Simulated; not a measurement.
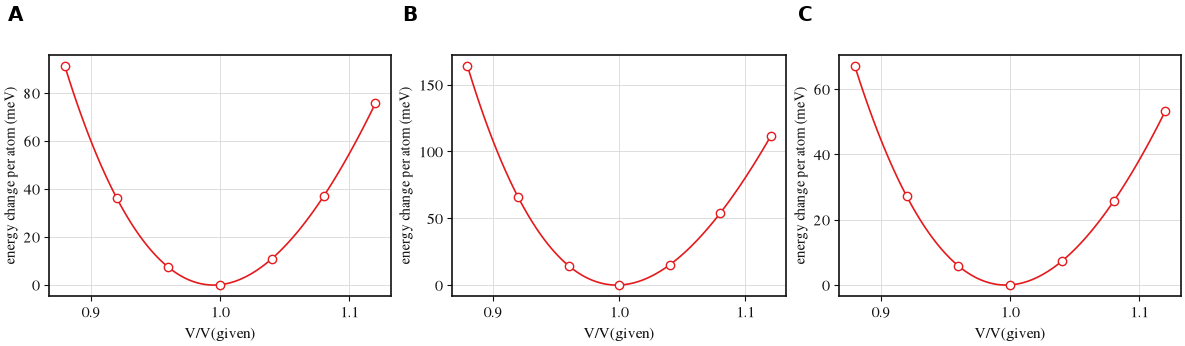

Each panel shows the energy change per atom against V/V(given) for one of these solids: Fe, P6_3/mmc (No. 194), 10.2 Å³/atom; Sc, Im-3m (No. 229), 24.9 Å³/atom; Ti, Im-3m (No. 229), 17.3 Å³/atom.

How it was computed, with an electronic-structure code: plane-wave DFT, scalar-relativistic PAW made under PBE with cores redone for the functional, no dispersion; the given relaxed cell is scaled uniformly, energy at zero smearing counts from the unscaled cell, pressure at the given Fermi-Dirac smearing is positive in compression. Level: PBE, no spin polarisation.

Which panel belongs to which solid?

A is Ti (energy change per atom from 0.00 meV to 91.17 meV, V0 17.24 Å³/atom, B0 106 GPa); B is Fe (energy change per atom from 0 meV to 164 meV, V0 10.19 Å³/atom, B0 291 GPa); C is Sc (energy change per atom from 0.00 meV to 67.02 meV, V0 24.86 Å³/atom, B0 53 GPa).

For Fe, limits of the calculation: held non-magnetic: a magnetic state may lie lower.

Timing: 21 timed runs behind this (PBE equation of state) took 1.6 to 21 s of wall time each (median 2.4 s), on one thread (processor not recorded). The program was a development build.
